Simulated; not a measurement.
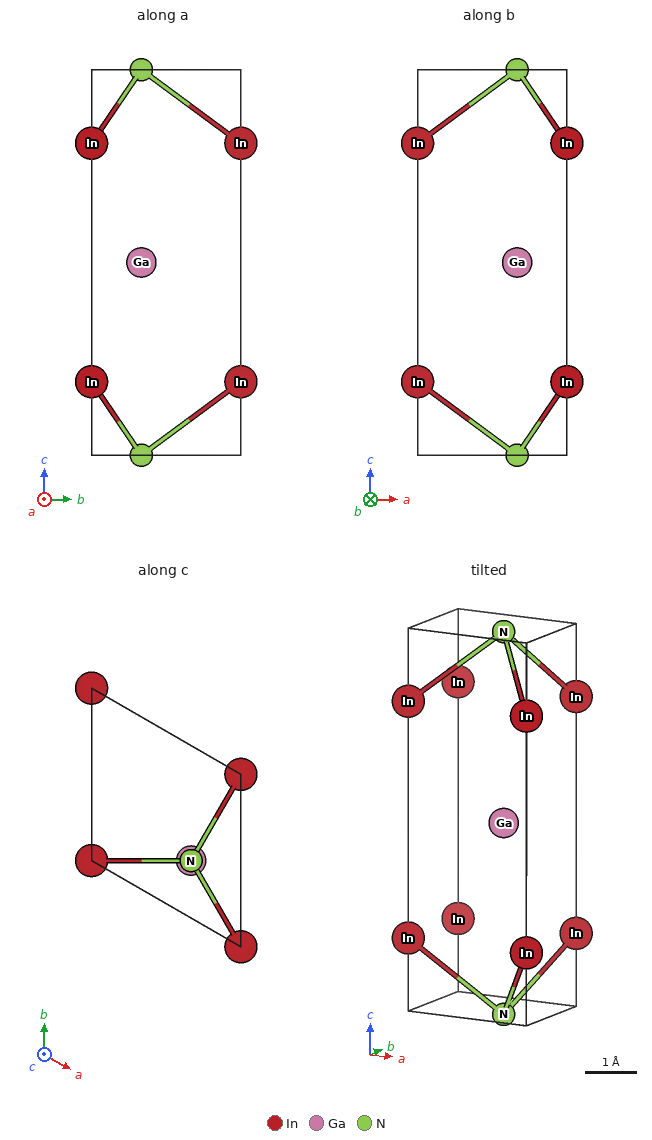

View along the a axis, along the b axis, along the c axis and slightly off an axis, drawn as a ball-and-stick model. Atoms at the boundary of the conventional unit cell (the box) are drawn once for each face, edge or corner they touch.

Lattice parameters: a = 3.391 Å, b = 3.391 Å, c = 7.579 Å, α = 90.00°, β = 90.00°, γ = 120.00°.

Express the structure as a table of Wyckoff sites, with free fractional coordinates to two decimals.

Space group P-6m2 (No. 187).
```
atom  site       x       y     z
  In    2g    0.00    0.00  0.81
  Ga    1f  0.6667  0.3333  0.50
   N    1e  0.6667  0.3333  0.00
```

Provenance: a structure type filled with these elements by a generator (whether the compound takes this form wasn't checked). Atoms and cell were optimised with DFT PBE, scalar-relativistic, plane waves, PAW.

The PBE cell relaxation behind this (4 atoms in its input) took 3.4 min of wall time on one thread of Arm Neoverse V2, with a peak memory of 0.52 GiB. The host was shared, so the time is rough. The program was a development build.
